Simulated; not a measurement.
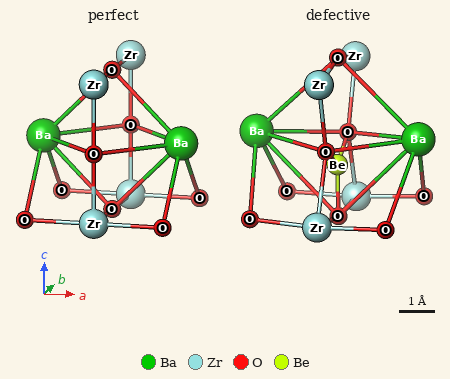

Left: perfect BaZrO3. Right: the same region with one point defect, after relaxing the atoms in a supercell of 40 sites. The picture is a ball-and-stick view of the atoms within 3.8 Å of one point, seen slightly off an axis.

All numbers below come from DFT, PBEsol, PAW, plane waves. Set-up: plane-wave cutoff 420 eV; k-point mesh 1 × 1 × 1; mesh shifted by (0.25, 0.25, 0.25); collinear spin. Fermi-Dirac smearing of 0.01 eV. The axes drawn are those of the host's conventional cell.

Question: Which defect is it?

Answer: An extra beryllium atom is put between the host's atoms (an interstitial).

The charge state of the cell is 0.

Question: How does the lattice respond?

Answer: The Be atom starts with 4 O at 2.09 Å, 2 Ba at 2.09 Å around its place and ends with 3 O at 1.54 to 1.55 Å. Of the host's atoms, an oxygen atom moves furthest from its site, by 0.72 Å. The Be atom itself moves about 0.71 Å from where it was put, the exact value depending on how a shift of the host is counted. The cell ends without a net magnetic moment.

Limits of the set-up: the periodic images lie only 8.4 Å apart, so the values are limited by the cell's size.

Run time: the PBEsol relaxation behind this (41 atoms in its input) took 24 s on one NVIDIA GB200 GPU, with 8 threads of Arm Neoverse V2. Launch command: `dft run in.yaml --threads 8 --pin off --max-ram 118750MiB --runs-dir r --events-out ev --progress --plain --backend cuda --devices 0, --max-vram 170GiB`. The machine was shared with other jobs. The program was a development build.
